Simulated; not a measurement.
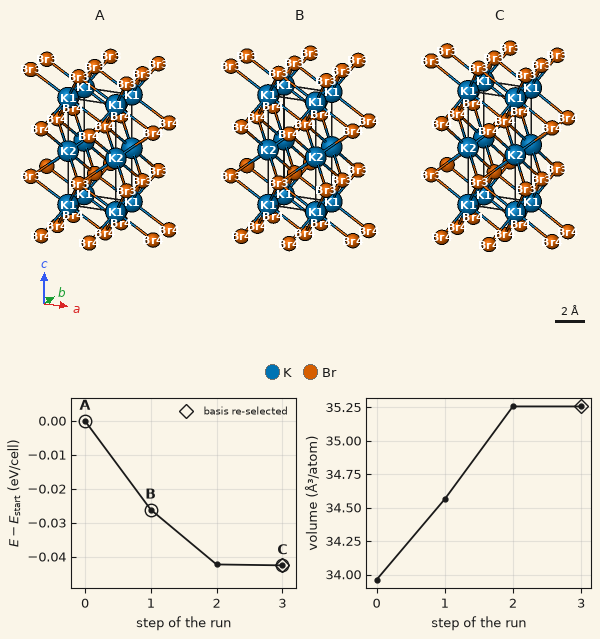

Frames of a relaxation of a crystal of KBr (built on the NiAs type), marked on the history of the run. A ball-and-stick model of the cell of the calculation, seen slightly off an axis.

Method: DFT, PBEsol, plane waves, PAW. Settings: plane-wave cutoff 420 eV; k-point mesh 6 × 6 × 4; occupations fermi dirac; smearing width 0.03 eV; no spin polarisation; cell and atoms relaxed; force threshold 0.01 eV/Å; at most 120 steps.

Q: Describe the path.

A: The atoms keep their places relative to the cell (all moves are under 0.005 Å). The drawn cell changes as follows: a = b 4.583 → 4.527 Å (−1.2 %), c 7.470 → 7.945 Å (+6.4 %); the volume changes by +3.8 %. Some distances before and after: K1–Br3 3.238 → 3.283 Å. Bond angles that change, for instance: K1–Br3–K2 70.4° → 74.5°, K1–Br3–K1 90.1° → 87.2°, Br3–K1–Br4 89.9° → 92.8°. The space group stays P6_3/mmc (No. 194). The energy falls by 42.5 meV per cell of the calculation in 2 accepted moves (3 points after the start). All forces vanish by symmetry, so only the cell relaxes. Pressure: 0.68 GPa at the start and −0.01 GPa at the end. At 1 point the geometry stayed and the basis and grid were re-selected for the new cell (energy shift of 0.3 meV per cell of the calculation at most each time). Energy changes below include the shifts from bases selected anew. From step 0 to 1: volume +1.8 %, energy −26.1 meV per cell of the calculation. From step 1 to 3: volume +2.0 %, energy −16.4 meV per cell of the calculation.

```tsv
step	E − E(0), meV/atom	pressure, GPa	volume, Å³/atom	note
0	0.00	0.68	33.960	
1	-6.54	0.36	34.563	
2	-10.57	-0.01	35.257	
3	-10.63	-0.01	35.257	same geometry, new basis
```

Run time: the PBEsol relaxation behind this (4 atoms in its input) took 13 s of wall time on 2 threads of AMD EPYC (Zen 3), with a peak memory of 0.42 GiB. Launch command: `dft run input.yaml --threads 2 --pin off --max-ram 2211MiB --backend cpu --events-out ev --progress --plain --runs-dir out`. The host was shared, so the time is rough. The program was a development build.
